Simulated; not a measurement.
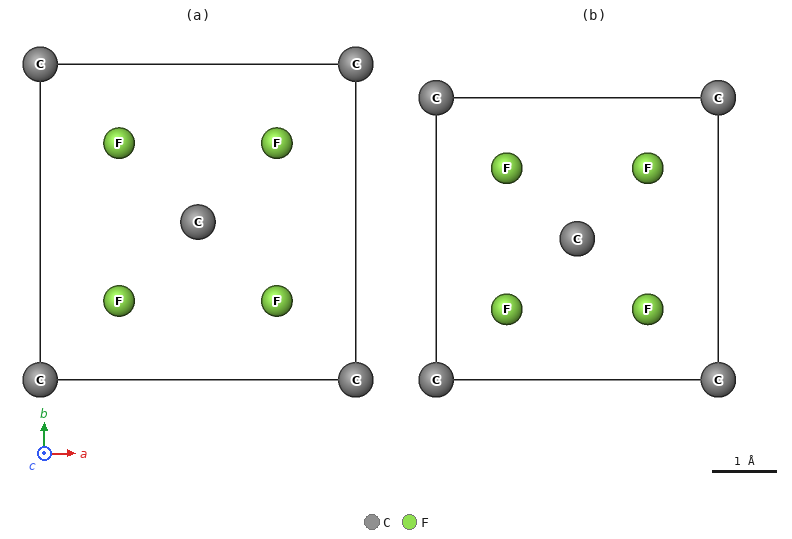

The structure of crystalline CF4 (built on the CrGa4-229 type type) before (left) and after (right) a relaxation, at one scale.

Style: ball-and-stick. Shown: the conventional cell (2 times the calculation's cell), along the c axis. Lengths and directions refer to the drawn axes.

Level of theory: DFT, PBEsol, plane waves, PAW. (plane-wave cutoff 420 eV; k-point mesh 6 × 6 × 6; occupations fermi dirac; smearing width 0.03 eV; no spin polarisation; cell and atoms relaxed; force threshold 0.01 eV/Å; at most 120 steps)

### Describe what moved and what it gained.

The energy falls by 1.113 eV per cell of the calculation in 7 accepted moves (10 points after the start). All forces vanish by symmetry, so only the cell relaxes. Pressure: −14.33 GPa at the start and −0.01 GPa at the end. At 3 points the geometry stayed and the basis and grid were re-selected for the new cell (energy shift of 23.8 meV per cell of the calculation at most each time). No atom moves by more than 0.005 Å relative to the cell. Cell: a = b = c 4.971 → 4.444 Å (−10.6 %). Volume −28.6 %. The space group stays Im-3m (No. 229).

Time and hardware: the PBEsol relaxation behind this (5 atoms in its input) took 30 s on 2 threads of Intel Xeon at 2.5 GHz (Skylake/Cascade Lake), with a peak memory of 0.34 GiB. Command: `dft run input.yaml --threads 2 --pin off --max-ram 2211MiB --backend cpu --events-out ev --progress --plain --runs-dir out`. The host was shared with other jobs. The program was a development build.
